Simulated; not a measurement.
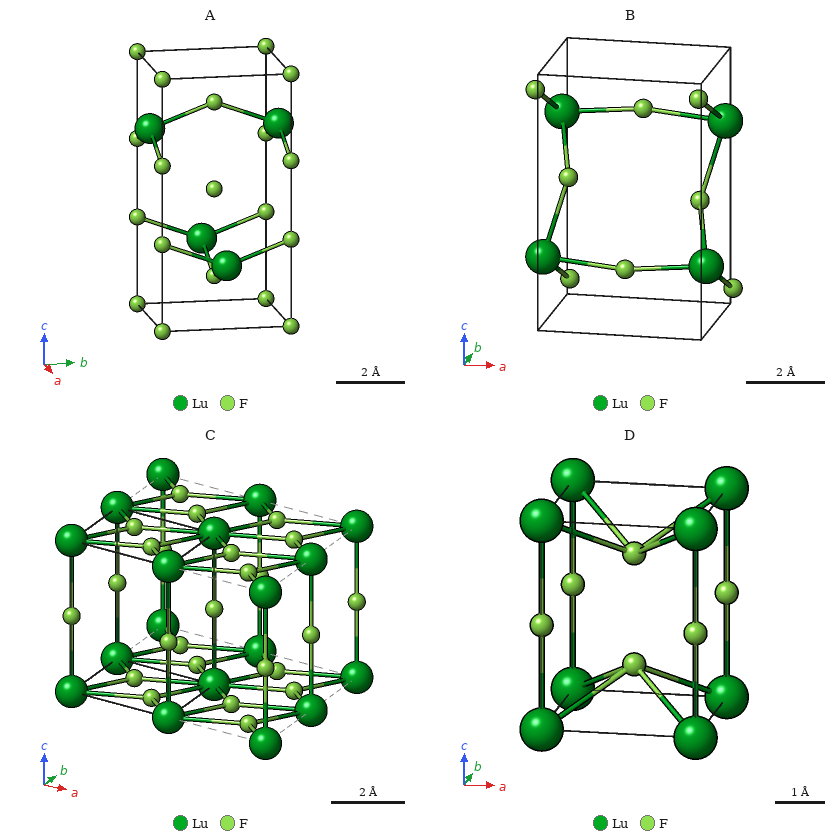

Four structures of LuF3, each relaxed to rest (conventional cells in solid outline, small ones repeated, each panel with its own scale). Method: DFT PBE, scalar-relativistic, plane waves, PAW, without spin polarisation.

**What are the structures shown?**

A: 8 atoms a cell on a body-centred tetragonal lattice, I-4m2; B: 8 atoms a cell on a primitive monoclinic lattice, P2_1/m; C: 4 atoms a cell on a primitive hexagonal lattice, P6/mmm; D: 4 atoms a cell on a primitive tetragonal lattice, P4/mmm.

**Which of these is lowest in energy, and how far above it do the others lie?**

B, then C (+32 meV/atom), A (+217 meV/atom) and D (+871 meV/atom), energies at zero smearing.

**Collect the results in a table.**

| panel | structure | E − E(lowest) (meV/atom) | volume (Å³/atom) | gap (eV) |
| --- | --- | --- | --- | --- |
| B | P2_1/m | 0 | 14.3 | 6.82 |
| C | P6/mmm | 32 | 15.1 | 6.18 |
| A | I-4m2 | 217 | 14.7 | 5.73 |
| D | P4/mmm | 871 | 11.7 | 1.51 |

Some of these may be structure types tried for this composition rather than known phases, and the most stable form need not be among them. Gaps are taken on the k-mesh, the band path or extra points of each run.

Timing: 4 timed runs behind this (PBE cell relaxation; inputs of 4 to 8 atoms) needed 10 to 82 s of wall time each, on one thread of Arm Neoverse V1. Launch command of the longest: `dft run input.yaml --threads 1 --pin off --max-ram 2560MiB --backend cpu --events-out ev --progress --plain --runs-dir out`. The hosts were shared, so the times are rough. The program was a development build.
